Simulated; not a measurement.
# EuO (Fm-3m): a vacancy on O

Aim: put a vacancy on O into a supercell of EuO (Fm-3m) with 16 atoms, relax the atoms and find what it costs and how the neighbours respond.

All numbers below are computed with an electronic-structure code (DFT PBE+U (U_eff = 6 eV on Eu 4f), scalar-relativistic, plane waves, PAW).

2 further runs of the same task are left out: 2 set aside as unsound or not needed. Runs told in other sessions of the task aren't counted.

**1. The system as given**

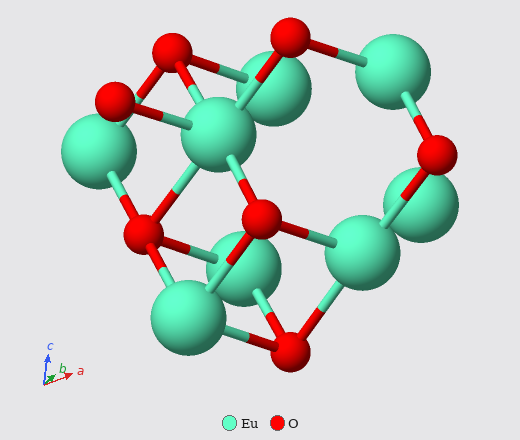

Start, viewed slightly off an axis; europium green, oxygen red. Each atom of the cell is drawn once, at one copy chosen for all pictures, so bonds across the cell's faces may be missing.

Coordinates:

```
CELL_PARAMETERS angstrom
0.00000 5.17556 5.17556
5.17556 0.00000 5.17556
5.17556 5.17556 0.00000
ATOMIC_POSITIONS crystal
Eu 0.24461 0.25274 0.25360
Eu 0.25106 0.25185 0.74951
Eu 0.24988 0.74907 0.24978
Eu 0.25000 0.75000 0.75000
Eu 0.75000 0.25000 0.25000
Eu 0.75449 0.24686 0.75367
Eu 0.74450 0.74902 0.25232
Eu 0.74799 0.75371 0.74587
O 0.00000 0.50000 0.00000
O 0.00000 0.00000 0.50000
O 0.00000 0.00000 0.00000
O 0.50000 0.50000 0.50000
O 0.50000 0.50000 0.00000
O 0.50000 0.00000 0.50000
O 0.50000 0.00000 0.00000
```

The host was relaxed before at PBE+U (U_eff = 6 eV on Eu 4f): a = 5.176 Å, b = 5.176 Å, c = 5.176 Å, α = 90.00°, β = 90.00°, γ = 90.00° (conventional cell), 17.329 Å³/atom.

Places, in fractions of the supercell: a vacancy on O at (0.000, 0.500, 0.500). Its neighbours start displaced at random, with a spread of 0.03 Å in each coordinate.

**2. Band edges of the host over the zone**

File input.yaml:

```yaml
crystal:
  lattice:
    - [0.0, 2.5877800726, 2.5877800726]
    - [2.5877800726, 0.0, 2.5877800726]
    - [2.5877800726, 2.5877800726, 0.0]
  atoms:
    - { symbol: Eu, position: [0.5, 0.5, 0.5], spin: 7.44 }
    - { symbol: O, position: [0.0, 0.0, 0.0] }
basis:
  ecutwfc: 420
  xc_grid: 2
kpoints:
  mp_grid: { grid: [10, 10, 10] }
  band_path: { path: [VBM, CBM], npoints: 2 }
hamiltonian:
  xc: pbe
  hubbard: { sites: [{ species: Eu, l: f, u_eff: 6.0 }] }
scf:
  occupations: { method: gaussian, width: 0.02 }
  lower_state_search: "off"
output:
  forces: true
  stress: true
  eigenvalues: true
  populations: true
  hubbard: { sites: [{ species: Eu, l: f }] }
magnetization:
  spin_polarized: true
checkpoint:
  read: start.run
  write: ck
  compress: false
  write_wavefunctions: false
  write_every: 100000
```

It reads its starting density from start.run, saved by an earlier run on this cell.

The run is started by

```console
dft run input.yaml --threads 8 --pin off --max-ram 14336MiB --backend cpu --events-out ev --progress --plain --runs-dir out
```

Log:

```text
Warning: RAYON_NUM_THREADS=8 ignored (pool sized by the plan → 8); use --threads N
Eu: projections on atomic orbitals take those of the free atom [Kr 4d10] 4f7 5s2 5p6 5d0 6s2, of charge +0.00 (hamiltonian.pseudopotentials.projection_atoms); the dataset's partial waves leave at most 1.0e-3 of an orbital's norm unspanned inside its sphere
O: projections on atomic orbitals take those of the free atom [He] 2s2 2p4, of charge +0.00 (hamiltonian.pseudopotentials.projection_atoms); the dataset's partial waves leave at most 1.9e-8 of an orbital's norm unspanned inside its sphere
Engine: dft, x86_64-unknown-linux-gnu
Pseudopotentials: kind: paw
Pseudopotential: Eu, paw, valence charge 17, recommended cutoff 420 eV (normal), Eu.paw
Pseudopotential: O, paw, valence charge 6, recommended cutoff 420 eV (normal), O.paw
Functional definition: PBE
  parameter kappa = 0.804
  parameter beta = 0.06672455060314922
  exchange = pbe_x(kappa = kappa, mu = beta*pi^2/3)
  correlation = pbe_c(beta = beta)
Crystal: 2 atoms, lattice volume = 34.659 Å³
Basis set: ecut = 420 eV, 645 PW (Γ), exchange–correlation on 50×50×50 points (8 copies of the dense FFT grid, shifted against one another)
Bands: 20, of which v1, the nominal top of the filled ones, is band 12 counted from 1 (11 counted from 0)
Symmetry: 48 space group operations
Space group: Fm-3m (ITA 225), of the structure as read, at distance tolerance 3.3e-5 Å
Magnetic group: BNS 225.116 (UNI 1618), of the structure as read, at distance tolerance 3.3e-5 Å
k-points: 47 of 1000
Non-local potential: Eu, projectors of the file, l = 0: 3, l = 1: 2, l = 2: 2, l = 3: 3
Non-local potential: O, projectors of the file, l = 0: 2, l = 1: 2, l = 2: 1
PAW form: soft (Blöchl's): semilocal exchange-correlation on the pseudo side does not see the compensation charge
PAW one-centre angular grid: Eu, 590 points (default); XC on 64 Gauss nodes
PAW one-centre angular grid: O, 110 points (default); XC on 64 Gauss nodes
Initial density: read from a saved state, or passed on in memory by an earlier SCF of this step, an earlier step, the calling program or the single point that the run made first
Stability of the state it starts from, as read at its close in the collinear treatment: not read negative (Ritz values of 1 − χ₀K, real part plus size of imaginary part, from 0.92 to 1.5, by its mixing steps under the symmetry group of the SCF that read it); its run was given moments
Starting moments: Σ|m| = 7.44 μB on 1 of 2 sites; this step starts from the density that it was given
Initial wavefunctions: pseudopotential atomic-orbital guess
Functional: x = pbe(κ = 0.804, μ = 0.2195149727645171), c = pbe(β = 0.06672455060314922)
iter 1 solved again at ethr=6.95e-9 eV; its pass at ethr=3.10e-3 eV (dr2=1.60e-6 eV) is discarded
SCF iter   1: F=—  HF=-9336.558976 eV  |F-HF|=—  |Δ(HF+E_count)|=         —  Δρ=4.39e-7 (↑4.39e-7 ↓3.42e-7)  dr2=4.83e-11  dr2_m=2.60e-11  M=7.000 μB ∫|m|=7.193 μB  β_m=0.30  ethr=6.95e-9  ⟨swp⟩=4.4  Hψ=15609  notcnv=0
preconditioner: auto → none  [insulator: Δε(μ)=0.387 eV  Ē_g=15.160 eV  σ=0.020 eV  W_gap=1.00  n_scr=14 (ndim 8)  ℏωp=28.9 eV  f_vac=0.000  D(μ)=0.00/eV (n_scr^D=0)  ε∞_Penn≈4.6]
SCF iter   2: F=-9336.558976 eV  HF=-9336.558976 eV  |F-HF|=8.91e-11  |Δ(HF+E_count)|=   1.83e-7  Δρ=2.52e-7 (↑2.52e-7 ↓1.37e-7)  dr2=4.36e-11  dr2_m=2.52e-12  M=7.000 μB ∫|m|=7.193 μB  ethr=1.00e-12  ⟨swp⟩=5.2  Hψ=6188  notcnv=0
SCF 1 converged in 2 iterations: F = -9336.558976 eV  dr2 = 4.36e-11
NSCF: frozen V_eff on 16 k-points
NSCF: frozen V_eff on 16 k-points
NSCF: frozen V_eff on 8 k-points
NSCF: frozen V_eff on 6 k-points
NSCF: frozen V_eff on 5 k-points
NSCF: frozen V_eff on 5 k-points
NSCF: frozen V_eff on 5 k-points
NSCF: frozen V_eff on 3 k-points
NSCF: frozen V_eff on 3 k-points
SCF converged after 2 iterations
Magnetization: 7.0000 μB (15.0000 up, 8.0000 down)
Absolute magnetization: 7.1933 μB (∫|ρ↑−ρ↓|, with the PAW one-centre terms)
Spin contamination: 0.0130 ħ² per cell (⟨S²⟩ above its minimum at these occupations)
Per-site moments (μB) at R_I (Å): [(6.763085041990236, 1.0674592799475), (-0.08391172182719732, 1.0674592799475)]
Free energy (F): -9336.558976 eV
Harris-Foulkes:  -9336.558976 eV  (|F-HF|=8.91e-11)
Internal energy: -9336.558976 eV  (E = F + TS)
E sigma→0 (E₀):  -9336.558976 eV
Fermi energy:    12.547762 eV
--- Per-component energies (eV) ---
  E_band       = 47.300929
  E_kinetic    = 527.206598
  E_local      = -1989.727331  (includes V_loc(G=0)·N_el)
  E_nonlocal   = 527.134633
  E_hartree    = 781.876675
  E_xc         = -252.218338
  E_vxc        = -298.641443  (∫ρ·V_xc dr)
  E_hubbard    = 0.204708  (on-site DFT+U / exact-exchange correction)
  E_vhub       = -20.501210  (the Hubbard potential's part of the band-sum identity)
  E_paw        = -6548.905117  (= ΣΔE_a)
  E_vpaw       = -261.926103  (= ΣTr[D̂ρ^β])
  E_aug_tail   = 0.002344  (compensation charges beyond the density's cutoff)
  E_ewald      = -2382.133147
  E_smearing   = -0.000000  (= −TS)
  E_closure    = 0.000000  (closes the sum)
  Σ components = -9336.558976   (vs F -9336.558976, Δ=0.00e0)
--- Forces (eV/Å), atoms counted from 1 ---
  atom   1  Eu     0.00000000     0.00000000     0.00000000
  atom   2  O     -0.00000000     0.00000000     0.00000000
  max |Σ_I F_I| component: 3.16e-29 eV/Å
--- Stress (GPa, compression-positive) ---
        0.049193      -0.000000      -0.000000
        0.000000       0.049193      -0.000000
       -0.000000      -0.000000       0.049193
  P = ⅓ Tr σ = 0.0492 GPa (0.492 kbar)
--- Band table (eV; the first three rows and the last of 94) ---
  k-point 0 ↑: bands = ["-27.1356", "-5.6624", "-5.6624", "-5.6624", "-4.8203", "9.5552", "9.5552", "9.5552", "11.1374", "11.5920", "11.5920", "11.5920", "12.3541", "12.3541", "12.3541", "13.5356", "15.6334", "15.6334", "15.6334", "17.8251"]
  k-point 1 ↑: bands = ["-27.1273", "-6.0057", "-5.6707", "-5.6707", "-4.5024", "9.3383", "9.5086", "9.5086", "11.1523", "11.5596", "11.5596", "11.5928", "12.1646", "12.2323", "12.2323", "14.0697", "15.6309", "15.8569", "15.8569", "18.1241"]
  k-point 2 ↑: bands = ["-27.1052", "-6.5411", "-5.6922", "-5.6922", "-4.0351", "8.8600", "9.3821", "9.3821", "11.1933", "11.4848", "11.4848", "11.5951", "11.8925", "11.9750", "11.9750", "15.2351", "15.6978", "16.4607", "16.4607", "18.8951"]
  k-point 46 ↓: bands = ["-23.8764", "-5.4335", "-4.1421", "-3.9335", "-2.8909", "9.1748", "9.9720", "9.9869", "15.5080", "17.3341", "19.0706", "21.6741", "21.8626", "21.9302", "22.0353", "22.1175", "22.2081", "22.3063", "22.3688", "22.3714"]
Occupation matrices written to <dir>
--- Löwdin populations: 2 sites ---
  site symbol       q [e]    m [muB]
     0     Eu     16.3971     7.0972
     1      O      6.5704    -0.1009
  spilling = 0.001414 (of n_electrons = 23.000000)
--- Occupation matrices: 1 shell (run DFT+U table (all-electron-ortho-atomic); ε = 1.81e-5) ---
  Eu0 f_4F: site group Oh (m-3m)
  Eu0 f_4F up     Tr n = 6.9508  λ = 0.990 0.991 0.991 0.991 0.996 0.996 0.996  [xyz 1.00 (A2u 1.00) A2u(1.00) | 3× z3 0.33 (T1u 1.00) T1u(1.00) | 3× z(x2-y2) 0.33 (T2u 1.00) T2u(1.00)]
  Eu0 f_4F dn     Tr n = 0.0194  λ = 0.000 0.002 0.002 0.002 0.005 0.005 0.005  [xyz 1.00 (A2u 1.00) A2u(1.00) | 3× z(x2-y2) 0.33 (T2u 1.00) T2u(1.00) | 3× z3 0.33 (T1u 1.00) T1u(1.00)]
  Tr n, λ and their labels are of the run-group-symmetrised matrices; stabiliser: 48 of 96 elements of G0×{1,Θ} (closed), max defect 3.8e-15 at τ = 3.8e-6
```

It took 1.2 s on 8 threads of Intel Xeon 6975P-C (Granite Rapids), shared host; peak memory 0.44 GiB.

This gives: volume 17.329 Å³/atom, pressure 0.05 GPa, mesh gap 0.39 eV, spin moments in the atoms' spheres Eu 6.76; O -0.08 μB.

The search over the zone gives a gap of 0.39 eV.

(Continued in part 2 of 4.)
